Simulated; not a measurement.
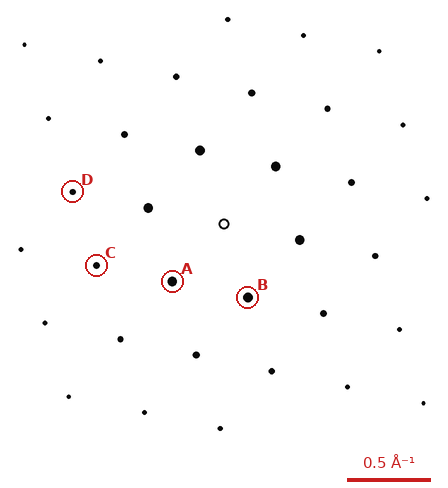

Kinematic zone-axis pattern, calculated for 200 keV electrons with B = 0.8 Å². The zone axis points towards the electron source and the pattern is seen from the source side.

Crystal: Ru, space group Im-3m (No. 229), a = 3.03 Å. Structure: the end point of a relaxation with DFT, r2SCAN, plane waves (500 eV) with PAW, scalar-relativistic; the starting structure was generated, so it need not be a known form of this composition.

Spot A is indexed -1 0 1 and spot B 0 -1 1.

Question: What are the indices of the remaining marked spots?

Answer: C = 2A − B = -2 1 1 (d = 1.238 Å). D = 2A − 2B = -2 2 0 (d = 1.072 Å).

Question: Find the zone axis.

Answer: The cross product of A and B is parallel to [111]; every spot obeys hu + kv + lw = 0.

Question: What are the spacings of A and B and the angle between them?

Answer: d(A) = 2.144 Å, d(B) = 2.144 Å, and the angle is 60.0°.

The r2SCAN relaxation behind this needed 18 s of wall time on one thread of Intel Xeon Platinum 8259CL (Skylake/Cascade Lake). The host was shared with other jobs. The program was a development build.
